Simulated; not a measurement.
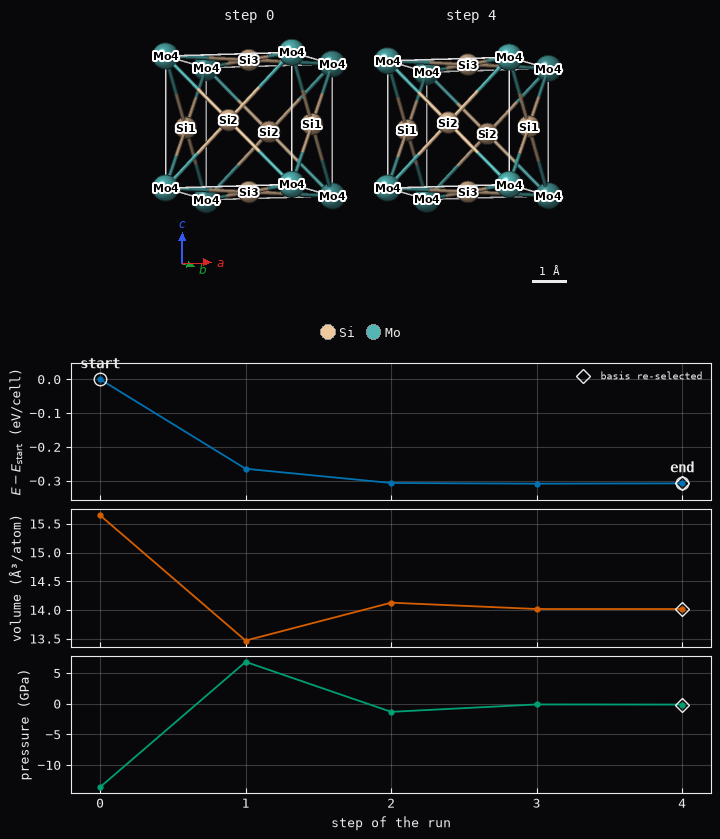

First and last geometry of a relaxation of a crystal of Si₃Mo (a generated structure, set up in Pm-3m) (coarse preliminary run), with the history of the run. Style: ball-and-stick. Shown: the cell of the calculation, from a free direction.

These are results of an electronic-structure code, DFT PBE, scalar-relativistic, plane waves, PAW, not measurements. (plane-wave cutoff 420 eV; k-point mesh 4 × 4 × 4; occupations gaussian; smearing width 0.1 eV; no spin polarisation; cell and atoms relaxed; force threshold 0.04 eV/Å; at most 70 steps)

> What do the curves and the structures tell?

It converged. Over 3 accepted moves (4 points after the start) the energy falls by 0.307 eV per cell of the calculation. All forces vanish by symmetry, so only the cell relaxes. The pressure goes from −13.59 to −0.12 GPa. At 1 point the geometry stayed and the basis and grid were re-selected for the new cell (energy shift of 0.9 meV per cell of the calculation at most each time). The atoms keep their places relative to the cell (all moves are under 0.005 Å). The volume changes by −10.4 %, with a = b = c 3.970 → 3.827 Å (−3.6 %). Among the contacts that change: Si1–Mo4 2.807 → 2.706 Å. The space group stays Pm-3m (No. 221).

```csv
step,"E − E(0), meV/atom","pressure, GPa","volume, Å³/atom",note
0,0.00,-13.59,15.646,
1,-66.03,6.85,13.468,
2,-76.55,-1.31,14.127,
3,-77.06,-0.10,14.017,
4,-76.83,-0.12,14.017,"same geometry, new basis"
```

Limits of the set-up: the k-point mesh may be coarse for a cell with partly filled bands.

Cost: the PBE cell relaxation behind this (4 atoms in its input) took 8 s on one thread of Intel Xeon at 2.7 GHz, with a peak memory of 0.34 GiB. Launch command: `dft run input.yaml --threads 1 --pin off --max-ram 2560MiB --backend cpu --events-out ev --progress --plain --runs-dir out`. The host was shared with other jobs. The program was a development build.
